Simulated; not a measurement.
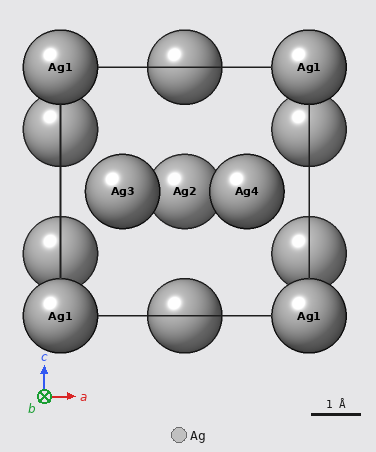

This is the input geometry for a relaxation of solid Ag (a generated structure, set up in Pm-3n). The picture is a spheres-only view of the cell of the calculation, seen along the b axis.

Phase: A15.

Theory: DFT, PBE, plane waves (420 eV) with PAW, scalar-relativistic.

Input
```yaml
crystal:
  lattice:
    - [5.1482893941, 0.0, 0.0]
    - [0.0, 5.1482893941, 0.0]
    - [0.0, 0.0, 5.1482893941]
  atoms:
    - { symbol: Ag, position: [0.0, 0.0, 0.0] }
    - { symbol: Ag, position: [0.5, 0.5, 0.5] }
    - { symbol: Ag, position: [0.25, 0.0, 0.5] }
    - { symbol: Ag, position: [0.75, 0.0, 0.5] }
    - { symbol: Ag, position: [0.5, 0.25, 0.0] }
    - { symbol: Ag, position: [0.5, 0.75, 0.0] }
    - { symbol: Ag, position: [0.0, 0.5, 0.25] }
    - { symbol: Ag, position: [0.0, 0.5, 0.75] }
hamiltonian:
  xc: pbe
  pseudopotentials:
    kind: paw
    paw:
      Ag: "pseudopotentials/Ag.paw"
basis:
  ecutwfc: 420
  fft_grid_basis: typed
kpoints:
  mp_grid: { grid: [5, 5, 5], shift: [0, 0, 0] }
magnetization:
  spin_polarized: false
scf:
  occupations: { method: fermi_dirac, width: 0.1 }
relax:
  max_steps: 60
  f_tol: 0.01
  cell: {}
```

Q: Where does the relaxation end?

A: Over 4 accepted moves (5 points after the start) the energy falls by 0.253 eV per cell of the calculation. All forces vanish by symmetry, so only the cell relaxes. The pressure goes from 8.11 to −0.03 GPa. The SCF was repeated once at an unchanged geometry on a basis and grid sized afresh for the cell, which shifted the energy by 3.6 meV per cell of the calculation at most. The atoms keep their places relative to the cell (all moves are under 0.005 Å). The drawn cell changes as follows: a = b = c 5.148 → 5.282 Å (+2.6 %); the volume changes by +8.0 %. Some distances before and after: Ag1–Ag3 2.878 → 2.953 Å, Ag3–Ag4 2.574 → 2.641 Å. The space group stays Pm-3n (No. 223).

The structure at the end:

```
Ag
1.0
     5.28246    0.00000    0.00000
     0.00000    5.28246    0.00000
     0.00000    0.00000    5.28246
Ag
8
Direct
  0.00000 0.00000 0.00000
  0.50000 0.50000 0.50000
  0.25000 0.00000 0.50000
  0.75000 0.00000 0.50000
  0.50000 0.25000 0.00000
  0.50000 0.75000 0.00000
  0.00000 0.50000 0.25000
  0.00000 0.50000 0.75000
```

The end point in the same view:

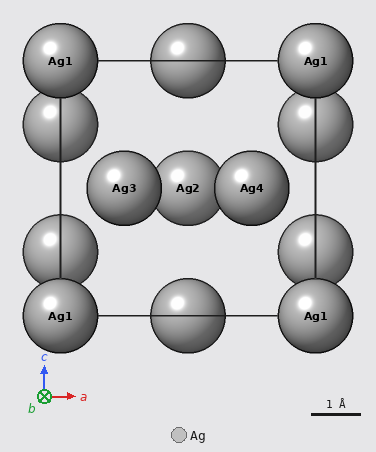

The PBE relaxation behind this (8 atoms in its input) needed 32 s of wall time on 2 threads (processor not recorded). The program was a development build.
